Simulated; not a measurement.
System: Ta3N.

Input

```
crystal:
  lattice:
    - [3.9366205869, 0.0, 0.0]
    - [0.0, 3.9366205869, 0.0]
    - [0.0, 0.0, 3.9366205869]
  atoms:
    - { symbol: Ta, position: [0.0, 0.5, 0.5] }
    - { symbol: Ta, position: [0.5, 0.0, 0.5] }
    - { symbol: Ta, position: [0.5, 0.5, 0.0] }
    - { symbol: "N", position: [0.0, 0.0, 0.0] }
basis:
  ecutwfc: 500
kpoints:
  mp_grid: { grid: [12, 12, 12] }
hamiltonian:
  xc: r2scan
scf:
  occupations: { method: gaussian, width: 0.1 }
output:
  forces: true
  stress: true
  eigenvalues: true
  write_density: true
  write_potential: true
  elf: true
  volumetric_format: npy
relax:
  adjacent_minimum: "off"
  f_tol: 0.01
  max_steps: 80
  cell: { stress_tol: 0.05 }
```

Run with:

```sh
dft run input.yaml --threads 1 --pin off --max-ram 2560MiB --backend cpu --events-out ev --progress --plain --runs-dir out
```

Below, planes, directions and counts refer to the conventional cell (a = 3.93 Å, b = 3.93 Å, c = 3.93 Å, α = 90.00°, β = 90.00°, γ = 90.00°).

The fields are those of the relaxed geometry.

Space group Pm-3m; started from the Cu3Au (L1_2)_221 prototype, which need not be the ambient phase.

All numbers below come from an electronic-structure code, DFT r2SCAN, scalar-relativistic, plane waves, PAW.

### Predict the valence pseudo-density and electron localisation function between the atoms.

Ta–N (2.78 Å): the density is about 0.18 e/Å³ at the midpoint; the ELF is about 0.10 at the midpoint (no shared electron pair shows on this line).

### Metal or insulator at this level of theory?

It has no gap at the Fermi level in this calculation; for some compounds with open d or f shells that is a failure of the functional, or of the magnetic order tried, and not a property.

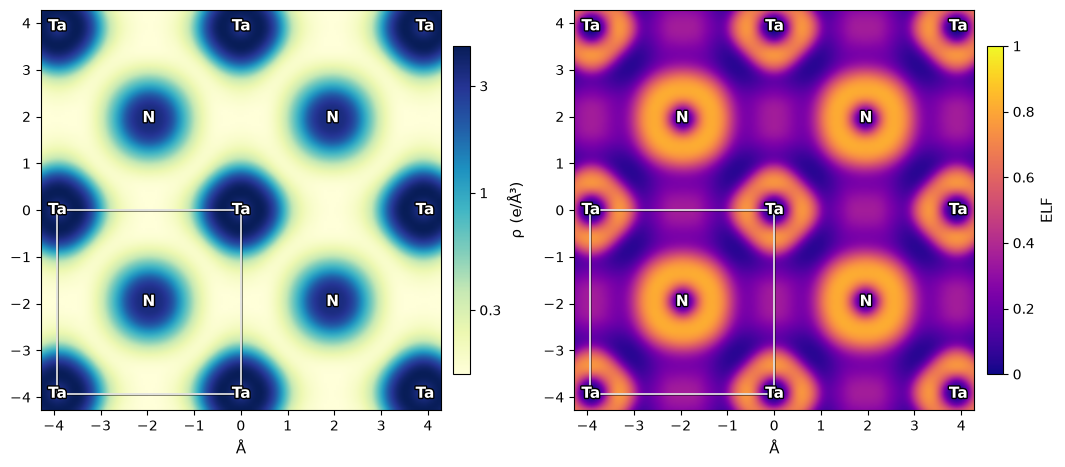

Computed valence pseudo-density and electron localisation function on the (010) plane of the conventional cell, in this order. 

The density is the valence pseudo-density of a PAW calculation; it isn't the true density close to the nuclei.

Time and hardware: the r2SCAN cell relaxation behind this (4 atoms in its input) took 73 s of wall time on one thread of Intel Xeon Platinum 8488C (Sapphire Rapids), with a peak memory of 0.6 GiB. The host was shared, and the program was a development build.
